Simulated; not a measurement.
System: Mn, space group Fm-3m (No. 225).

Starting cell:
```
CELL_PARAMETERS angstrom
0.00000 1.76384 1.76384
1.76384 0.00000 1.76384
1.76384 1.76384 0.00000
ATOMIC_POSITIONS crystal
Mn 0.00000 0.00000 0.00000
```

Method: plane-wave DFT, scalar-relativistic PAW made under PBE with cores redone for the functional, no dispersion; the given relaxed cell is scaled uniformly, energy at zero smearing counts from the unscaled cell, pressure at the given Fermi-Dirac smearing is positive in compression. Level: RPBE, no spin polarisation.

```json
{"setting": "wave cutoff", "value": "420 eV"}
{"setting": "smearing width", "value": "0.1 eV"}
{"setting": "k mesh", "value": "17×17×17"}
```

V(given) is 10.98 Å³/atom.

What does the calculation give for the energy change per atom and pressure against V/V(given)? The V/V(given) takes the values 0.88, 0.92, 0.96, 1.00, 1.04, 1.08, 1.12.

A third-order Birch–Murnaghan fit gives V0 = 10.96 Å³/atom, B0 = 265 GPa and B′ = 4.4. The energy change per atom is 161 meV at V/V(given) 0.88 and 108 meV at 1.12; the lowest computed point is at V/V(given) 1.00 (0 meV). The pressure falls from 44.63 GPa at V/V(given) 0.88 to −22.96 GPa at 1.12, and changes sign near 1.00.

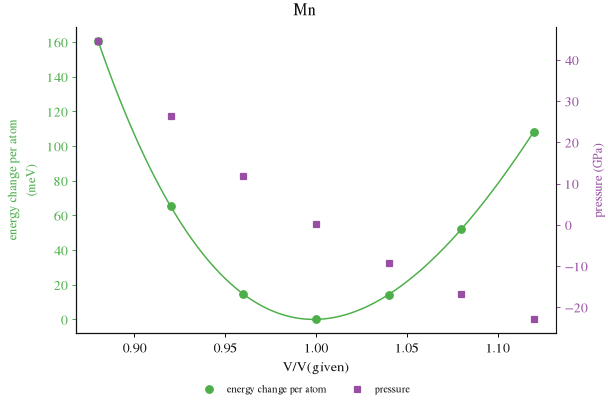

Keep in mind: held non-magnetic: a magnetic state may lie lower.

Run times: 7 timed runs behind this (RPBE equation of state) needed 1.6 to 2.1 s of wall time each (median 1.7 s), on 2 threads of Intel Xeon Platinum 8259CL (Skylake/Cascade Lake). Launch command: `dft run input.yaml --threads 2 --pin off --max-ram 5120MiB --backend cpu --events-out ev --progress --plain --runs-dir out`. The hosts were shared with other jobs. The program was a development build.
